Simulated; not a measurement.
Ta (P6/mmm, No. 191): the geometry relaxed with DFT, PBEsol, plane waves (420 eV) with PAW, scalar-relativistic; the starting structure was generated, so it need not be a known form of this composition.

```yaml
crystal:
  lattice:
    - [4.80633, 0.00000, 0.00000]
    - [-2.40317, 4.16241, 0.00000]
    - [0.00000, 0.00000, 2.69889]
  atoms:
    - { symbol: Ta, position: [0.00000, 0.00000, 0.00000] }
    - { symbol: Ta, position: [0.33333, 0.66667, 0.50000] }
    - { symbol: Ta, position: [0.66667, 0.33333, 0.50000] }
```

Question: What will an integrated-DPC-like image along [100] show? Simulated as the projected potential of neutral atoms (B = 0.8 Å²) blurred by a 0.74 Å probe, the thin-sample limit of integrated differential phase contrast. Shot noise was added.

Answer: The columns repeat on a rectangular net of 2.70 × 4.16 Å (plane group p2mm). All columns are alike (Ta). The shortest distance between visible columns is 1.39 Å in projection. Along the beam the structure repeats every 4.81 Å (by the cell; the image doesn't show it).

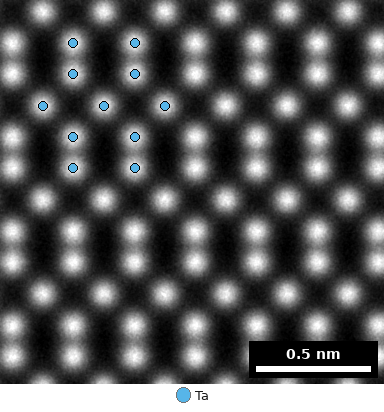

The simulated image, with the columns of the model marked in one corner.

The PBEsol relaxation behind this (3 atoms in its input) needed 11 s (wall time) on 2 threads (processor not recorded). The program was a development build.
